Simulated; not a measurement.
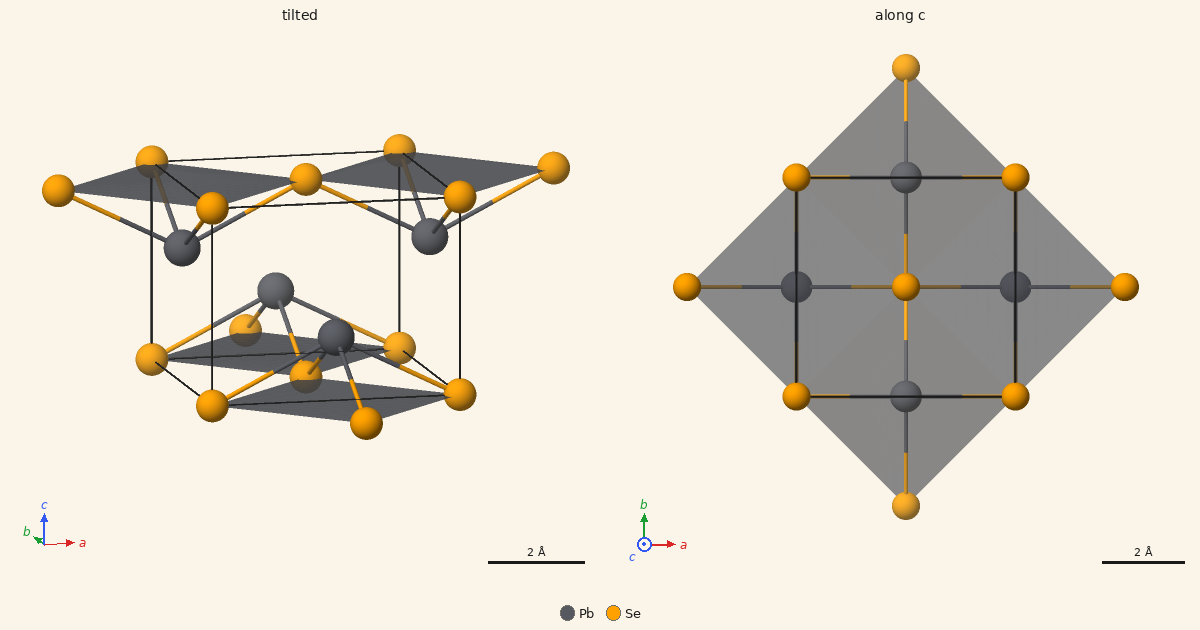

This polyhedral model is shown slightly off an axis and along the c axis. The edges of the conventional unit cell are marked. Some neighbours outside the box are added.

PbSe, space group P4/nmm (No. 129), a = 5.349 Å, b = 5.349 Å, c = 4.221 Å, α = 90.00°, β = 90.00°, γ = 90.00°. Starting structure: a structure type filled with these elements by a generator (whether the compound takes this form wasn't checked). Earlier steps of the study may have refined or changed the cell and positions. An electronic-structure calculation with the program was run on it.

This one geometry was computed with an electronic-structure code (DFT, plane waves, PAW) at six levels of theory: HSE06, r2SCAN, PBEsol, LDA, PBE with spin-orbit coupling and PBE.

Which level gives the highest pressure at this volume, and what does that say about its equilibrium volume?

Highest: PBE with spin-orbit coupling (-0.1 GPa) and PBE (0.0 GPa), which points to the largest equilibrium volume. Lowest, with the smallest volume: LDA (-4.0 GPa). Levels within 0.5 GPa of each other can't be told apart.

How does the band gap change with the level of theory?

PBE with spin-orbit coupling: a gap of 0.20 eV on the k-mesh; LDA: a gap of 0.32 eV on the k-mesh; PBEsol: a gap of 0.36 eV on the k-mesh; PBE: a gap of 0.43 eV, indirect; r2SCAN: a gap of 0.71 eV on the k-mesh; HSE06: a gap of 1.32 eV on the k-mesh.

Collect the results in a table.

| level | cutoff (eV) | k-mesh of the run's cell | gap (eV) | pressure (GPa) |
| --- | --- | --- | --- | --- |
| HSE06 | 420 | 4×4×4 | 1.32 | -1.2 |
| r2SCAN | 500 | 6×6×8 | 0.71 | -1.1 |
| PBEsol | 420 | 6×6×8 | 0.36 | -2.6 |
| LDA | 420 | 6×6×8 | 0.32 | -4.0 |
| PBE with spin-orbit coupling | 420 | 6×6×8 | 0.20 | -0.1 |
| PBE | 420 | 6×6×8 | 0.43 | 0.0 |

Gaps are taken on the k-mesh, the band path or extra points of each run.

Wall time of the runs with 4 atoms in the input: PBEsol single point, 7.6 s; LDA single point, 7.9 s; r2SCAN single point, 19 s; PBE single point, 42 s; PBE single point with spin-orbit coupling, 68 s; HSE06 single point, 68 s. They ran on 2 threads of Arm Neoverse V2. Launch command: `dft run input.yaml --threads 2 --pin off --max-ram 2662MiB --backend cpu --events-out ev --progress --plain --runs-dir out`. Each time covers all that its run computed. The hosts were shared with other jobs. The program was a development build.
